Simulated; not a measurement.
YbN (2 atoms in the cell), run with an electronic-structure code.

```
crystal:
  lattice:
    - [0.0, 2.4004714609, 2.4004714609]
    - [2.4004714609, 0.0, 2.4004714609]
    - [2.4004714609, 2.4004714609, 0.0]
  atoms:
    - { symbol: Yb, position: [0.0, 0.0, 0.0] }
    - { symbol: "N", position: [0.5, 0.5, 0.5] }
kpoints:
  mp_grid: { grid: [14, 14, 14] }
scf:
  occupations: { method: gaussian, width: 2.0 }
  max_iter: 80
hamiltonian:
  xc: pbe
  pseudopotentials: { kind: all_electron, lapw: { basis_error: 0.03 } }
output:
  forces: true
  stress: true
  eigenvalues: true
```

Launched with:
```bash
dft run input.yaml --threads 1 --pin off --max-ram 2048MiB --backend cpu --events-out ev --progress --plain --runs-dir out
```

What does the convergence history look like?

Answer. Converged, in 18 iterations in all. There are 2 passes, of 16 and 2 iterations. In pass 1 (steps counted along the axis), the residual comes down, with one marked jump up, by a factor of about 4, at step 6. The input holds a fault (a smearing of electronvolts). The SCF closed all the same, which doesn't make the results meaningful for the real system.

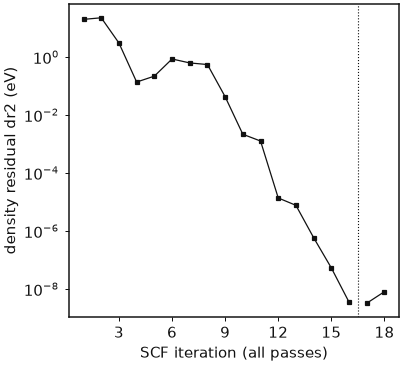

SCF iterations of a calculation: density residual dr2. The dotted line parts a first SCF on fewer bands from the closing SCF on all bands, which starts from the first one's density.

Timing: the run behind this (2 atoms in its input) took 27 s of wall time on one thread of Arm Neoverse V2, with a peak memory of 0.34 GiB. The host was shared, so the time is rough. The program was a development build.
